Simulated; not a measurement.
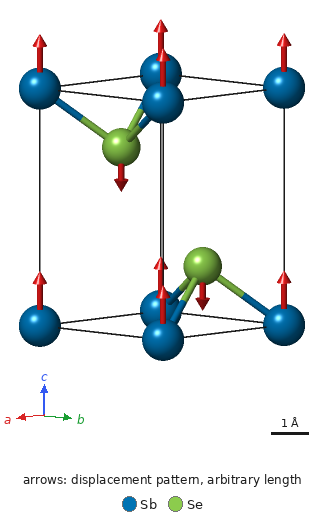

One vibrational mode of crystalline SbSe2 (a generated structure) at the zone centre. The red arrows give the relative displacements of the atoms. Style: ball-and-stick. Shown: the cell of the calculation, from a free direction.

These are results of DFT PBE, scalar-relativistic, plane waves, PAW, not measurements. Set-up: plane-wave cutoff 420 eV; k-point mesh 12 × 12 × 8; occupations fermi dirac; smearing width 0.15 eV; no spin polarisation.

The frequencies depend somewhat on the k-mesh and the smearing.

> Give the symmetry, activity and frequency of this mode.

This is the A₂u mode at 233 cm⁻¹, the highest optical level, infrared-active by symmetry. The Sb sublattice moves against the Se sublattice, along c; the kinetic energy is shared as Sb 56 %, Se 44 %. In this calculation the crystal has no gap, so free carriers would screen its infrared response.

Time and hardware: the PBE phonon run behind this needed 26 min on one thread of Arm Neoverse V1, with a peak memory of 1.8 GiB. The host was shared, so the time is rough. The program was a development build.
